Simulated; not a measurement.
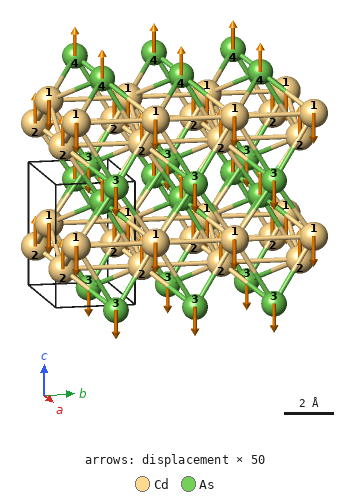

A relaxation of crystalline CdAs (built on the AuCd (B19)_51 type). The starting structure is drawn; orange arrows show the displacements (the part carried along by the change of the cell is left out), magnified 50 times.

Style: ball-and-stick. Shown: the cell of the calculation, repeated 2 × 3 × 2 with one cell outlined, slightly off an axis.

Case: AuCd (B19) type (Pmma, No. 51).

Method: DFT PBE, scalar-relativistic, plane waves, PAW. (plane-wave cutoff 420 eV; k-point mesh 10 × 14 × 10; occupations gaussian; smearing width 0.1 eV; no spin polarisation; cell and atoms relaxed; force threshold 0.01 eV/Å; at most 80 steps)

What did the optimiser do to the structure, and how much energy did it gain?

Over 12 accepted moves (14 points after the start) the energy falls by 0.432 eV per cell of the calculation. Largest force component: 0.11 eV/Å at the start, 0.0019 eV/Å at the end. Pressure: 0.20 GPa at the start and −0.03 GPa at the end. The SCF was repeated twice at an unchanged geometry on a basis and grid sized afresh for the cell, which shifted the energy by 21.0 meV per cell of the calculation at most. The largest moves relative to the cell, 0.026 Å, are those of Cd1 and Cd2. Cd1 goes along −c. Largest moves by element: Cd 0.026 Å, As 0.025 Å. The drawn cell changes as follows: a 5.162 → 5.457 Å (+5.7 %), b 3.336 → 3.981 Å (+19.3 %), c 5.156 → 4.183 Å (−18.9 %); the volume changes by +2.4 %. Among the contacts that change: Cd1–Cd1 3.336 → 3.981 Å, Cd1–As3 3.223 → 2.994 Å, Cd1–As4 3.347 → 3.560 Å, Cd1–As3 (another image) 2.921 → 2.784 Å. Bond angles that change, for instance: As3–Cd1–As3 69.6° → 91.3°, Cd1–As3–Cd1 69.6° → 91.3°, As3–Cd1–As3 114.0° → 92.7°. The space group stays Pmma (No. 51).

Timing: the PBE cell relaxation behind this (4 atoms in its input) took 6.9 min on one thread of Intel Xeon 6975P-C (Granite Rapids), with a peak memory of 0.98 GiB. Command: `dft run input.yaml --threads 1 --pin off --max-ram 2560MiB --backend cpu --events-out ev --progress --plain --runs-dir out`. The host was shared with other jobs. The program was a development build.
